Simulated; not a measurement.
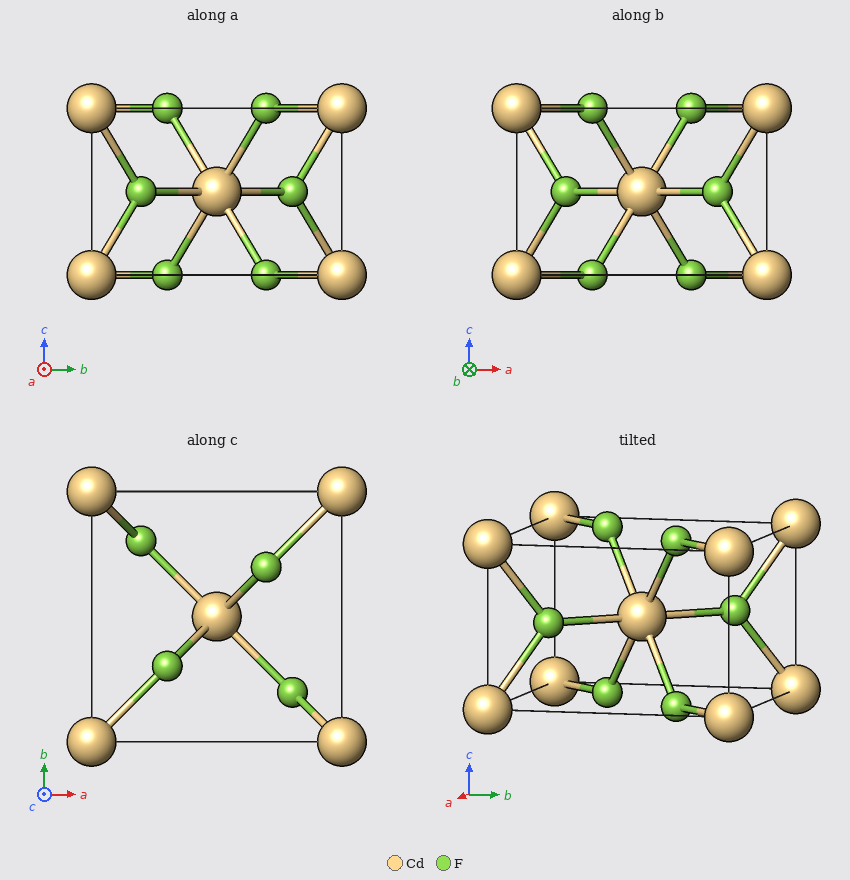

Drawn in the ball-and-stick manner and seen along the a axis, along the b axis, along the c axis and slightly off an axis. The frame is the conventional unit cell; atoms at its boundary are shown with their periodic copies.

Lattice parameters: a = 5.0441 Å, b = 5.0441 Å, c = 3.3598 Å, α = 90.000°, β = 90.000°, γ = 90.000°.

Q: Write the structure as a CIF with its space group and independent sites, with free fractional coordinates to two decimals.

A:
```cif
data_structure
_symmetry_space_group_name_H-M 'P 42/m n m'
_symmetry_Int_Tables_number 136
_cell_length_a 5.0441
_cell_length_b 5.0441
_cell_length_c 3.3598
_cell_angle_alpha 90.000
_cell_angle_beta 90.000
_cell_angle_gamma 90.000
_cell_volume 85.48
loop_
_atom_site_label
_atom_site_type_symbol
_atom_site_symmetry_multiplicity
_atom_site_Wyckoff_symbol
_atom_site_fract_x
_atom_site_fract_y
_atom_site_fract_z
_atom_site_occupancy
Cd1 Cd 2 a 0.00 0.00 0.00 1
F1 F 4 f 0.30 0.30 0.00 1
```

Where the cell comes from: a generated cell, made by putting these elements into a known structure type (the compound may or may not exist in this form). No relaxation was applied. It was run through an electronic-structure code as a DFT input.

At this level of theory the cell isn't at rest (compressed, at 12 GPa), so its distances can differ from those at equilibrium, the more so the softer the solid.

Run time: the run behind this (6 atoms in its input) took 49 s (wall time) on one thread (processor not recorded). The program was a development build.
